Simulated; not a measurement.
```xyz
16
Lattice="6.3294 0.0000 0.0000 0.0000 6.3294 0.0000 0.0000 0.0000 6.3294" Properties=species:S:1:pos:R:3 pbc="T T T"
Pt    1.5824    1.5824    1.5824
Pt    4.7471    4.7471    1.5824
Pt    4.7471    1.5824    4.7471
Pt    1.5824    4.7471    4.7471
Pt    0.0000    0.0000    0.0000
Pt    3.1647    3.1647    0.0000
Pt    3.1647    0.0000    3.1647
Pt    0.0000    3.1647    3.1647
S     3.1647    0.0000    0.0000
S     0.0000    3.1647    0.0000
S     0.0000    0.0000    3.1647
S     3.1647    3.1647    3.1647
S     4.7471    1.5824    1.5824
S     1.5824    4.7471    1.5824
S     1.5824    1.5824    4.7471
S     4.7471    4.7471    4.7471
```

Space group Fd-3m; a structure generated by program, which may or may not match a known phase.

These are results of DFT PBE, scalar-relativistic, plane waves, PAW, not measurements.

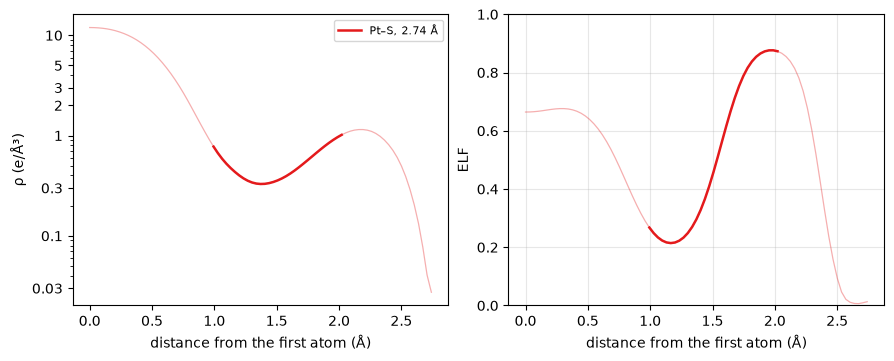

PtS. Valence pseudo-density and ELF along straight lines between neighbouring atoms. Thin, pale parts lie inside the atomic spheres.

The density is the valence pseudo-density of a PAW calculation; it isn't the true density close to the nuclei.

What can be read from the curves?

Pt–S (2.74 Å): ρ is about 0.33 e/Å³ halfway; the ELF peaks at about 0.90 in the valence shell of S, 0.8 Å from its nucleus, and drops to about 0.20 between the two atoms.

The PBE single point behind this (4 atoms in its input) took 42 s (wall time) on one thread of Arm Neoverse V2, with a peak memory of 0.41 GiB. The command was `dft run input.yaml --threads 1 --pin off --max-ram 2560MiB --backend cpu --events-out ev --progress --plain --runs-dir out`. The host was shared with other jobs. The program was a development build.
